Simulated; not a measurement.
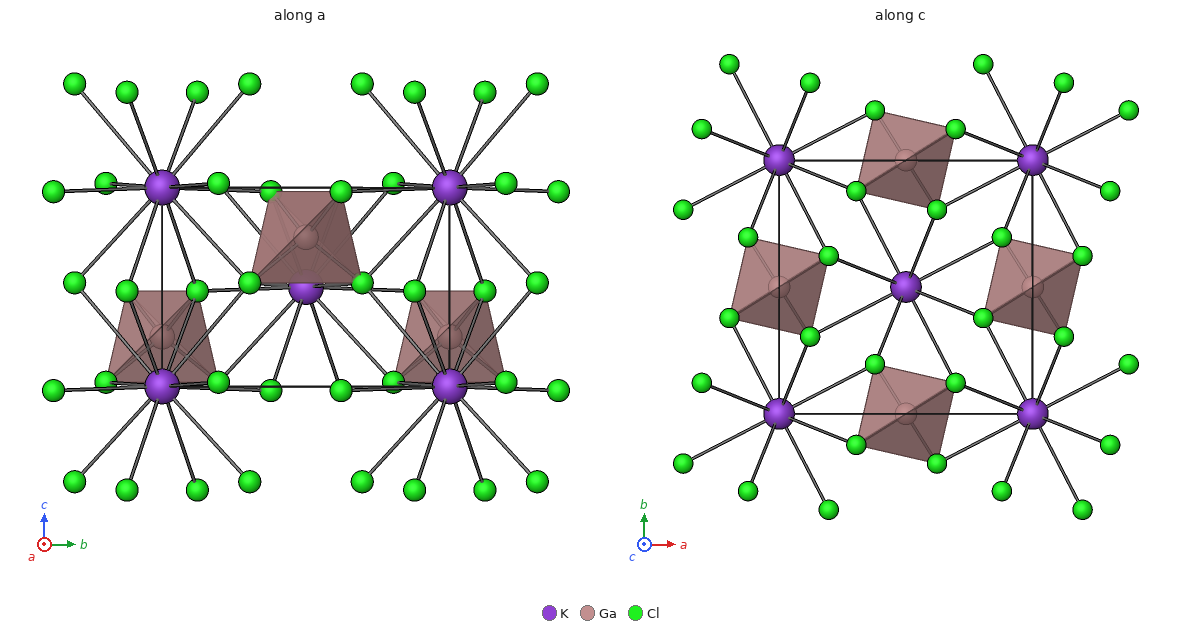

View along the a axis and along the c axis, drawn as a polyhedral model. One conventional unit cell is outlined, and atoms on its boundary appear in each equivalent place. A few atoms beyond the faces are included.

KGaCl4, space group I-4 (No. 82), a = 7.79 Å, b = 7.79 Å, c = 5.39 Å, α = 90.00°, β = 90.00°, γ = 90.00°.

Calculation details: DFT, r2SCAN+rVV10, plane waves, PAW; plane waves up to 500 eV, k-points about 0.22 Å⁻¹ apart, Fermi-Dirac smearing of 0.03 eV, no spin polarisation.

**Is the electronic structure metallic or gapped?**

An insulator at this level, with a gap of 5.22 eV, direct.

Provenance: a structure type filled with these elements by a generator (whether the compound takes this form wasn't checked). Atoms and cell were optimised with the program, DFT, r2SCAN+rVV10, plane waves, PAW.

Time and hardware: the r2SCAN+rVV10 relaxation behind this (6 atoms in its input) needed 2.8 min of wall time on 2 threads of AMD EPYC 7R13 (Zen 3), with a peak memory of 1.3 GiB. The host was shared, and the program was a development build.
